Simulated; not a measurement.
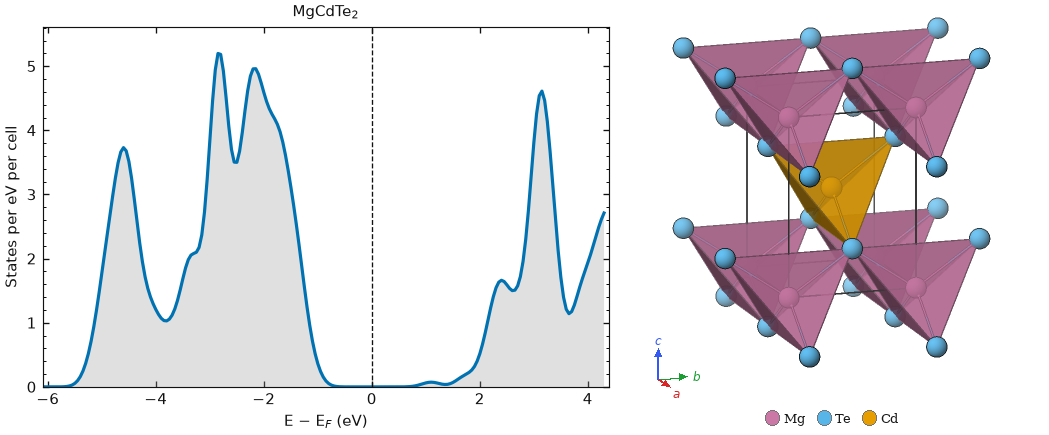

Density of states, beside the structure. Energies are counted from the Fermi level, put mid-gap where there is a gap. The curve is built from the levels of the k mesh with Gaussians 0.4 eV wide, which also blur the band edges.

The input:

```
crystal:
  lattice:
    - [4.6802855509, 0.0, 0.0]
    - [0.0, 4.6802855509, 0.0]
    - [0.0, 0.0, 6.4857558828]
  atoms:
    - { symbol: Mg, position: [0.0, 0.0, 0.0] }
    - { symbol: Te, position: [0.0, 0.5, 0.2445285097] }
    - { symbol: Cd, position: [0.5, 0.5, 0.5] }
    - { symbol: Te, position: [0.5, 0.0, 0.7554714903] }
kpoints:
  mp_grid: { grid: [4, 4, 4] }
  band_path:
    path:
      - [0.0, 0.0, 0.0]
      - [0.0, 0.5, 0.0]
      - [0.5, 0.5, 0.0]
      - [0.0, 0.0, 0.5]
      - [0.0, 0.5, 0.5]
      - [0.5, 0.5, 0.5]
    npoints: 1
hamiltonian:
  xc: hse06
scf:
  occupations: { method: fixed }
  n_extra_bands: 5
output:
  forces: true
  stress: true
  eigenvalues: true
```

Run as:
```bash
dft run input.yaml --threads 4 --pin off --max-ram 3686MiB --backend cpu --events-out ev --progress --plain --runs-dir out
```

Question: Is there a gap at the Fermi level, and how wide?

Answer: There is a gap; over the k points computed it is 2.20 eV (direct among those points).

Question: How wide is the upper valence band?

Answer: The upper group of valence states starts about 4.1 eV under the valence-band top (which lies at −1.1 eV on this axis), with a gap beneath it; it holds about 12 electrons a cell.

Spin-orbit coupling is left out, which matters for Te.

Run time: the HSE06 single point behind this (4 atoms in its input) took 2.5 min of wall time on 4 threads of Arm Neoverse N1, with a peak memory of 3 GiB. The host was shared with other jobs. The program was a development build.
